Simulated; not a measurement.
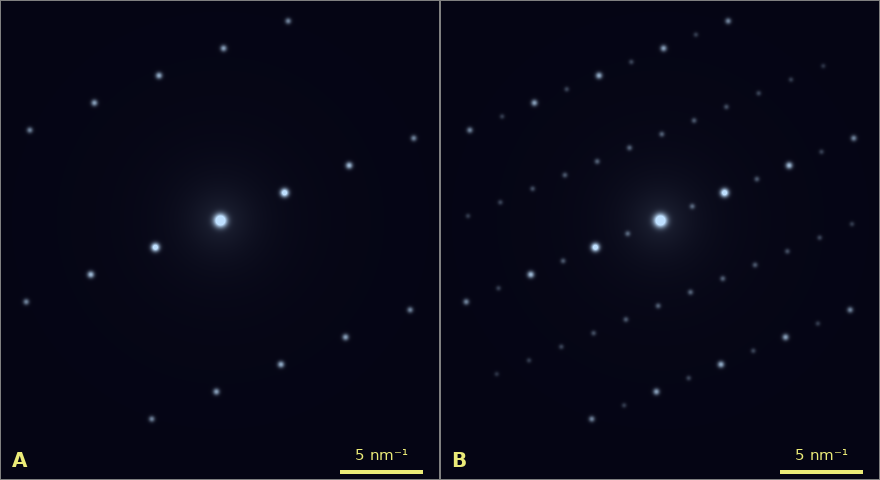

Two kinematic electron diffraction simulations (120 kV, B = 0.5 Å²) along [210] of CaHg₃, space group Pm-3m (No. 221), a = 4.65 Å. In one, Hg and Ca are ordered as in the structure; in the other they share their sites at random (average scattering factor, positions unchanged, diffuse scattering left out). Structure: coordinates from a relaxation with the program, DFT, PAW plane waves, r2scan; the starting structure was generated, so it need not be a known form of this composition.

### Which pattern belongs to the ordered crystal, and which reflections tell?

B is ordered. It has superlattice reflections such as 0 0 1, 1 -2 0, 1 -2 -1, 1 -2 1 (d = 4.65 Å for the first), whose structure factor is proportional to f(Hg) − f(Ca); they vanish when the two elements are mixed, because the mixed crystal has a smaller primitive cell, and only the fundamental reflections remain.

Time and hardware: the run behind this (4 atoms in its input) took 21 s of wall time on 2 threads of AMD EPYC 7R43 (Zen 3), with a peak memory of 0.68 GiB. The host was shared, so the time is rough. The program was a development build.
